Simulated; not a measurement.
## Band-structure calculation, with input and output: Ba2CaTeO6 (part 2 of 2)

The same run, continued: Ba2CaTeO6 (Fm-3m, 10 atoms in the cell); DFT, HSE06, plane waves, PAW, no spin polarisation; cutoff 420 eV, 4×4×4 k-mesh, fixed occupations. The structure was built on a prototype by a generator; it need not be a known phase. The geometry comes from this level: r2SCAN.

Geometry of the input (Å; fractional positions):
```
0.0000  4.2047  4.2047
4.2047  0.0000  4.2047
4.2047  4.2047  0.0000
Ba 0.2500  0.2500  0.2500
Ba 0.7500  0.7500  0.7500
Ca 0.0000  0.0000  0.0000
Te 0.5000  0.5000  0.5000
O  0.2705  0.7295  0.7295
O  0.2705  0.7295  0.2705
O  0.7295  0.2705  0.7295
O  0.7295  0.2705  0.2705
O  0.7295  0.7295  0.2705
O  0.2705  0.2705  0.7295
```

### Output, continued
```
--- Per-component energies (eV) ---
  E_band       = -473.823830
  E_kinetic    = 1868.204498
  E_local      = -4694.691775  (includes V_loc(G=0)·N_el)
  E_nonlocal   = 147.742348
  E_hartree    = 2112.465533
  E_xc         = -841.313786
  E_vxc        = -895.306148  (∫ρ·V_xc dr)
  E_exx        = -230.040907  (= α·E_x^exact, valence–valence)
  E_paw        = -16918.857684  (= ΣΔE_a)
  E_vpaw       = -664.636834  (= ΣTr[D̂ρ^β])
  E_aug_tail   = 0.014496  (compensation charges beyond the density's cutoff)
  E_ewald      = -5565.728340
  E_core_change = -0.789348  (= ΣΔE_core)
  E_smearing   = -0.000000  (= −TS)
  E_closure    = 0.000002  (closes the sum)
  Σ components = -24122.994962   (vs F -24122.994962, Δ=3.64e-12)
--- Forces (eV/Å), atoms counted from 1 ---
  atom   1  Ba    -0.00000000     0.00000000     0.00000000
  atom   2  Ba     0.00000000     0.00000000    -0.00000000
  atom   3  Ca    -0.00000000     0.00000000    -0.00000000
  atom   4  Te     0.00000000    -0.00000000     0.00000000
  atom   5  O     -0.26786922     0.00000000     0.00000000
  atom   6  O      0.00000000     0.26786922    -0.00000000
  atom   7  O     -0.00000000    -0.26786922     0.00000000
  atom   8  O      0.26786922    -0.00000000     0.00000000
  atom   9  O     -0.00000000    -0.00000000    -0.26786922
  atom  10  O      0.00000000     0.00000000     0.26786922
  max |Σ_I F_I| component: 1.67e-16 eV/Å
--- Stress (GPa, compression-positive) ---
       -0.943947       0.000000      -0.000000
       -0.000000      -0.943947       0.000000
        0.000000       0.000000      -0.943947
  P = ⅓ Tr σ = -0.9439 GPa (-9.439 kbar)
--- Band table (eV; the first three rows and the last of 8) ---
  k-point 0: bands = ["-31.9599", "-31.2033", "-31.2033", "-31.0367", "-31.0367", "-31.0367", "-18.5527", "-18.3964", "-12.3517", "-12.0742", "-12.0742", "-12.0742", "-9.8371", "-9.8371", "-9.8371", "-9.2751", "-9.2751", "-3.1084", "-3.1084", "-3.1084", "-2.6510", "-2.6510", "-2.6510", "-1.3518", "3.3991", "3.3991", "3.3991", "5.7978", "5.7978", "5.7978", "6.2424", "6.2424", "6.8274", "6.8274", "6.8274", "7.3258", "7.3258", "7.3258", "8.0020", "8.0020", "8.0020", "13.2247", "14.3810", "14.3810", "15.4222", "15.4222", "15.4222"]
  k-point 1: bands = ["-31.9598", "-31.2033", "-31.2033", "-31.0367", "-31.0367", "-31.0367", "-18.5249", "-18.4139", "-12.6461", "-12.0323", "-12.0323", "-11.6668", "-10.1209", "-10.1209", "-10.0897", "-9.0320", "-9.0320", "-2.9847", "-2.9847", "-2.8291", "-2.6481", "-2.6481", "-2.5893", "-1.0079", "3.0032", "3.2505", "3.2505", "5.4261", "5.7403", "5.7403", "6.4083", "6.4083", "6.5417", "6.5417", "6.6464", "6.9381", "7.2356", "7.2356", "7.7860", "7.7860", "7.8640", "13.9334", "15.0041", "15.0041", "15.5529", "15.8904", "15.8904"]
  k-point 2: bands = ["-31.9598", "-31.2033", "-31.2033", "-31.0367", "-31.0367", "-31.0367", "-18.4664", "-18.4621", "-12.8084", "-11.9854", "-11.9854", "-11.2806", "-10.4509", "-10.3223", "-10.3223", "-8.8765", "-8.8765", "-2.7678", "-2.7678", "-2.7354", "-2.7354", "-2.5388", "-2.4785", "-0.6608", "2.5816", "3.1122", "3.1122", "5.0951", "5.6637", "5.6637", "5.9936", "6.2861", "6.2861", "6.6121", "6.6121", "7.0494", "7.0494", "7.0964", "7.6583", "7.6583", "7.6788", "14.6836", "15.7855", "15.9978", "15.9978", "16.0883", "16.0883"]
  k-point 7: bands = ["-31.9598", "-31.2033", "-31.2032", "-31.0367", "-31.0367", "-31.0367", "-18.4602", "-18.4602", "-12.6587", "-12.0830", "-12.0830", "-11.6962", "-10.4255", "-9.8385", "-9.8385", "-9.3944", "-8.9886", "-2.7409", "-2.6395", "-2.6395", "-2.6206", "-2.4769", "-2.4560", "-0.8156", "2.8467", "3.3382", "3.3382", "5.0246", "5.0246", "5.6991", "5.8977", "6.3679", "6.4234", "6.4234", "6.6561", "6.6561", "6.8438", "6.8858", "6.9646", "7.6241", "7.6241", "14.1952", "16.3748", "16.3748", "16.7820", "16.9522", "16.9522"]
```

### File rho_z.tsv
```
# z_ang	rho[e/angstrom^3]
# format = dft-planar-average/11
# lattice	0.000000000	4.204694340	4.204694340
# lattice	4.204694340	0.000000000	4.204694340
# lattice	4.204694340	4.204694340	0.000000000
# sites	10
# site	56	2.102347170	2.102347170	2.102347170
# site	56	6.307041509	6.307041509	6.307041509
# site	20	0.000000000	0.000000000	0.000000000
# site	52	4.204694340	4.204694340	4.204694340
# site	8	6.134572705	4.204694340	4.204694340
# site	8	4.204694340	2.274815974	4.204694340
# site	8	4.204694340	6.134572705	4.204694340
# site	8	2.274815974	4.204694340	4.204694340
# site	8	4.204694340	4.204694340	6.134572705
# site	8	4.204694340	4.204694340	2.274815974
0.000000	3.432917e-1
0.148658	3.406169e-1
0.297317	3.342352e-1
0.445975	3.294319e-1
0.594634	3.352605e-1
0.743292	3.618407e-1
0.891950	4.194412e-1
1.040609	5.155788e-1
1.189267	6.408636e-1
1.337926	7.641775e-1
1.486584	8.500472e-1
1.635242	8.765656e-1
1.783901	8.387998e-1
1.932559	7.469231e-1
2.081218	6.304921e-1
2.229876	5.332125e-1
2.378534	4.863217e-1
2.527193	4.899840e-1
2.675851	5.224924e-1
2.824509	5.571142e-1
2.973168	5.716913e-1
3.121826	5.571142e-1
3.270485	5.224924e-1
3.419143	4.899840e-1
3.567801	4.863217e-1
3.716460	5.332125e-1
3.865118	6.304921e-1
4.013777	7.469231e-1
4.162435	8.387998e-1
4.311093	8.765656e-1
4.459752	8.500472e-1
4.608410	7.641775e-1
4.757069	6.408636e-1
4.905727	5.155788e-1
5.054385	4.194412e-1
5.203044	3.618407e-1
5.351702	3.352605e-1
5.500361	3.294319e-1
5.649019	3.342352e-1
5.797677	3.406169e-1
```

### File v_z.tsv
```
# z_ang	v_es[eV]	v_tot[eV]
# format = dft-planar-average/11
# xc	hse06
# density_cutoff_ev	1680
# datasets	Ba=:simpson_from_first_knot:soft:fock:shift=0	Ca=:simpson_from_first_knot:soft:fock:shift=0	Te=:simpson_from_first_knot:soft:fock:shift=0	O=:simpson_from_first_knot:soft:fock:shift=0
# lattice	0.000000000	4.204694340	4.204694340
# lattice	4.204694340	0.000000000	4.204694340
# lattice	4.204694340	4.204694340	0.000000000
# sites	10
# site	56	2.102347170	2.102347170	2.102347170
# site	56	6.307041509	6.307041509	6.307041509
# site	20	0.000000000	0.000000000	0.000000000
# site	52	4.204694340	4.204694340	4.204694340
# site	8	6.134572705	4.204694340	4.204694340
# site	8	4.204694340	2.274815974	4.204694340
# site	8	4.204694340	6.134572705	4.204694340
# site	8	2.274815974	4.204694340	4.204694340
# site	8	4.204694340	4.204694340	6.134572705
# site	8	4.204694340	4.204694340	2.274815974
0.000000	7.355926e0	4.941566e-1
0.148658	7.362516e0	4.236695e-1
0.297317	7.390591e0	2.428859e-1
0.445975	7.413111e0	-3.255220e-2
0.594634	7.430488e0	-3.814456e-1
0.743292	7.250808e0	-9.993102e-1
0.891950	6.384008e0	-2.357446e0
1.040609	5.089583e0	-4.135430e0
1.189267	3.806944e0	-5.841136e0
1.337926	2.664561e0	-7.314207e0
1.486584	1.866686e0	-8.311119e0
1.635242	1.548544e0	-8.683313e0
1.783901	1.711570e0	-8.434544e0
1.932559	2.359471e0	-7.553678e0
2.081218	3.492603e0	-6.062648e0
2.229876	5.095877e0	-4.018480e0
2.378534	6.992260e0	-1.642180e0
2.527193	8.552014e0	3.704122e-1
2.675851	9.601353e0	1.789289e0
2.824509	1.035328e1	2.786854e0
2.973168	1.062299e1	3.142843e0
3.121826	1.035328e1	2.786854e0
3.270485	9.601353e0	1.789289e0
3.419143	8.552014e0	3.704122e-1
3.567801	6.992260e0	-1.642180e0
3.716460	5.095877e0	-4.018480e0
3.865118	3.492603e0	-6.062648e0
4.013777	2.359471e0	-7.553678e0
4.162435	1.711570e0	-8.434544e0
4.311093	1.548544e0	-8.683313e0
4.459752	1.866686e0	-8.311119e0
4.608410	2.664561e0	-7.314207e0
4.757069	3.806944e0	-5.841136e0
4.905727	5.089583e0	-4.135430e0
5.054385	6.384008e0	-2.357446e0
5.203044	7.250808e0	-9.993102e-1
5.351702	7.430488e0	-3.814456e-1
5.500361	7.413111e0	-3.255220e-2
5.649019	7.390591e0	2.428859e-1
5.797677	7.362516e0	4.236695e-1
```

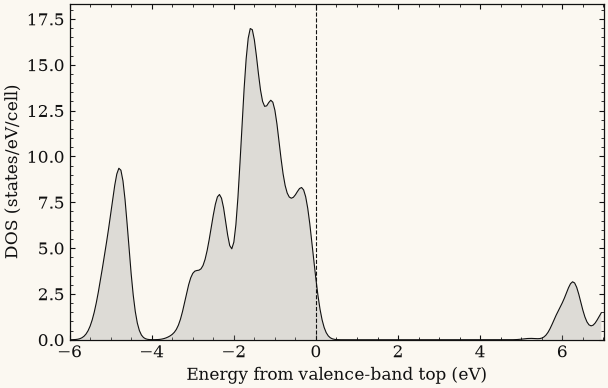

Fig. 1: Density of states (the curve is built from the levels of the k mesh with Gaussians 0.4 eV wide, which also blur the band edges), with energies from the valence-band top. There is a gap of 5.22 eV on the k-point mesh. Small ripples come from the finite k-point mesh.

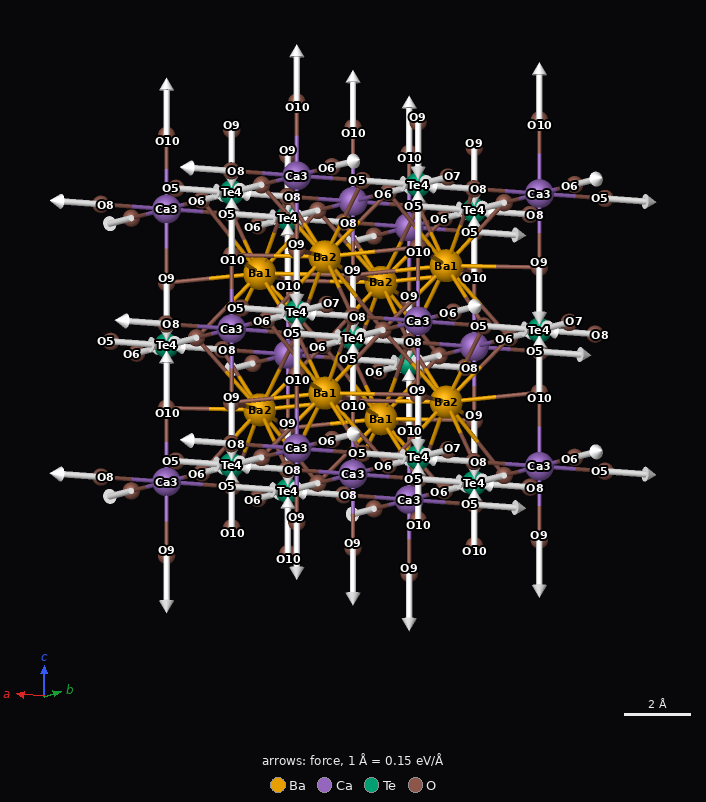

Fig. 2: Forces on the atoms as white arrows (ball-and-stick view of the cell 4 times as large as that of the calculation, set on its symmetry axes, seen at an oblique angle; bonded neighbours outside the cell are drawn too; atoms are numbered from 1 in the order of the input). The largest act on all 6 O atoms (0.27 eV/Å). The geometry is not a stationary point of this energy.

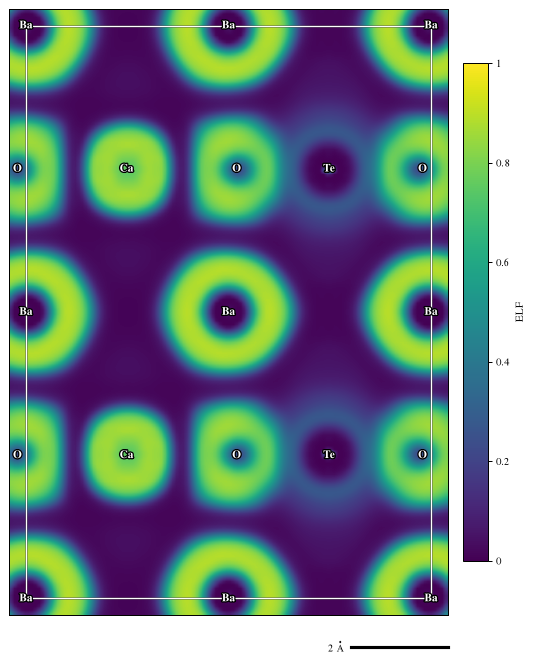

Fig. 3: Electron localisation function on the (110) plane of the conventional cell. Te–O (1.93 Å): the ELF peaks at about 0.80 between the atoms. Ba–O (2.98 Å): the ELF is about 0.10 at the midpoint (ionic bonding with no shared pair). The strong features right at Ba and Ca lie inside the PAW spheres (semicore, d or f shells) and say nothing about bonding. The fields are those of the smooth PAW valence density.

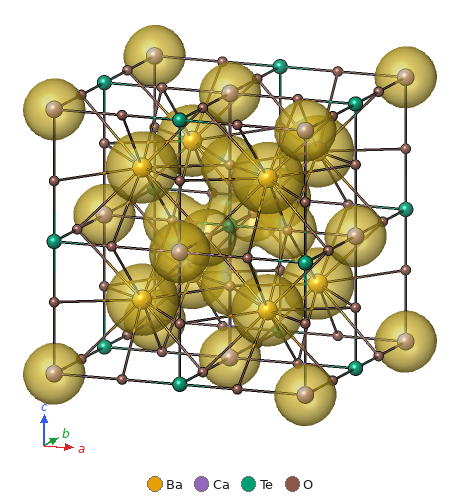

Fig. 4: Isosurface of the valence electron density at 0.5 e/Å³ (yellow), seen slightly off an axis. Sticks mark near contacts. The outline is the cell set on symmetry axes. At this value the density breaks into separate islands; it holds about 80 % of the electrons treated as valence (semicore included). It is pinched off along the Ca–O (2.27 Å) and Ba–O (2.98 Å) contacts. On the grid the lowest density along these lines, outside the cores, is 0.94 e/Å³ (Te–O, 1.93 Å), 0.3 e/Å³ (Ca–O, 2.27 Å) and 0.13 e/Å³ (Ba–O, 2.98 Å).

Time and hardware: the HSE06 single point behind this (10 atoms in its input) took 84 s of wall time on 4 threads of Arm Neoverse V2, with a peak memory of 2.6 GiB. Command: `dft run input.yaml --threads 4 --pin off --max-ram 7372MiB --backend cpu --events-out ev --progress --plain --runs-dir out`. The host was shared, so the time is rough. The program was a development build.
